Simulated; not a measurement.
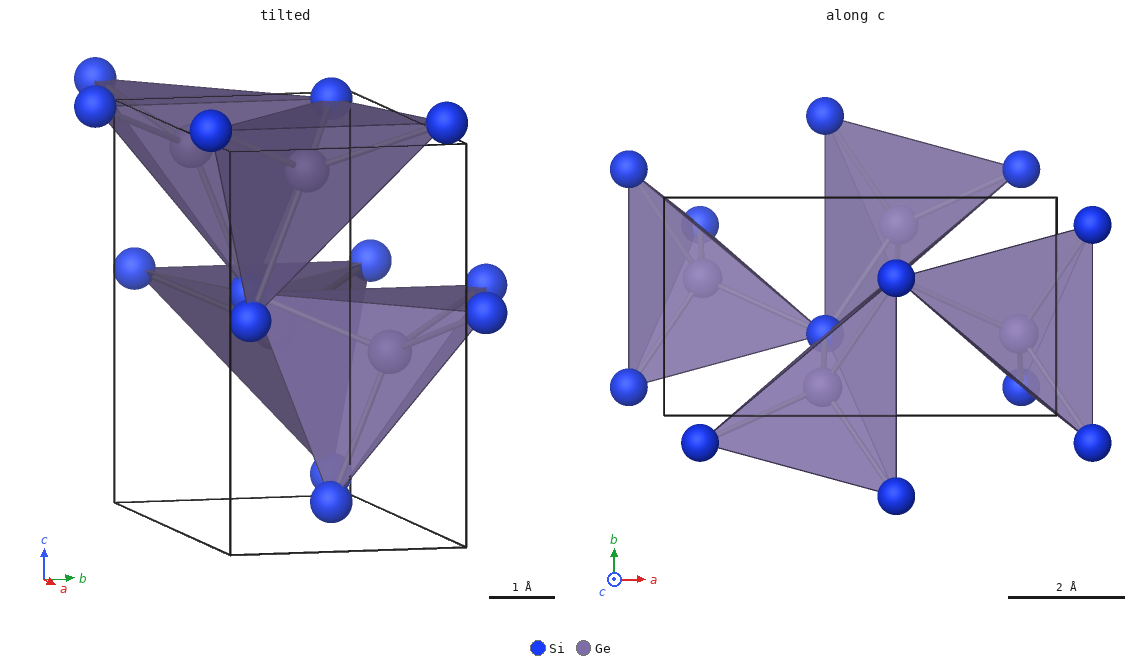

This polyhedral model is shown slightly off an axis and along the c axis. Lines trace the edges of the conventional unit cell. A few atoms beyond the faces are included.

SiGe, space group Pna2_1 (No. 33), a = 6.82 Å, b = 3.79 Å, c = 6.29 Å, α = 90.00°, β = 90.00°, γ = 90.00°.

The numbers come from DFT PBE, scalar-relativistic, plane waves, PAW, using a 420 eV plane-wave basis, k-points on a 6×10×6 grid, Gaussian smearing of 0.1 eV, no spin polarisation.

Question: Is the electronic structure metallic or gapped?

Answer: No gap: in this calculation bands cross the Fermi level.

Question: Under what pressure is the structure?

Answer: The computed pressure is 0.0 GPa, close to zero.

Its origin is a structure type filled with these elements by a generator (whether the compound takes this form wasn't checked). Earlier steps of the study may have refined or changed the cell and positions. The program was used for an electronic-structure calculation on it.

The PBE single point behind this (8 atoms in its input) needed 6.4 min (wall time) on one thread of Arm Neoverse V2, with a peak memory of 1.2 GiB. The host was shared, so the time is rough. The program was a development build.
